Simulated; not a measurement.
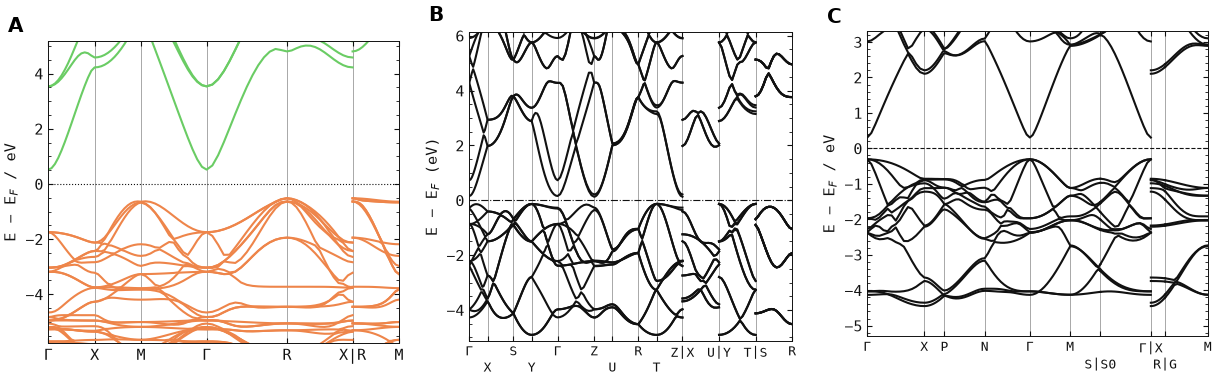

Three computed band structures (energies from the Fermi level, put mid-gap where there is a gap).

> Match each plot to its system.
1. Cd₄Se₃S, space group I-42m (No. 121), 8 atoms in the cell; PBE, the program
2. CdS, space group Pmma, 8 atoms in the cell; PBE, the program
3. MgZn₃O₄, space group Pm-3m, 8 atoms in the cell; PBE, the program

A is 3 (MgZn₃O₄: gap 1.0 eV, path Γ–X–M–Γ–R–X|R–M); B is 2 (CdS: gap 0.3 eV, path Γ–X–S–Y–Γ–Z–U–R–T–Z|X–U|Y–T|S–R); C is 1 (Cd₄Se₃S: gap 0.6 eV, path Γ–X–P–N–Γ–M–S|S0–Γ|X–R|G–M).

Timing: 3 timed runs behind this (PBE single point) took 44 s to 11 min of wall time each, on one thread of various AMD EPYC, Arm Neoverse and Intel Xeon processors. Shared hosts; development build.
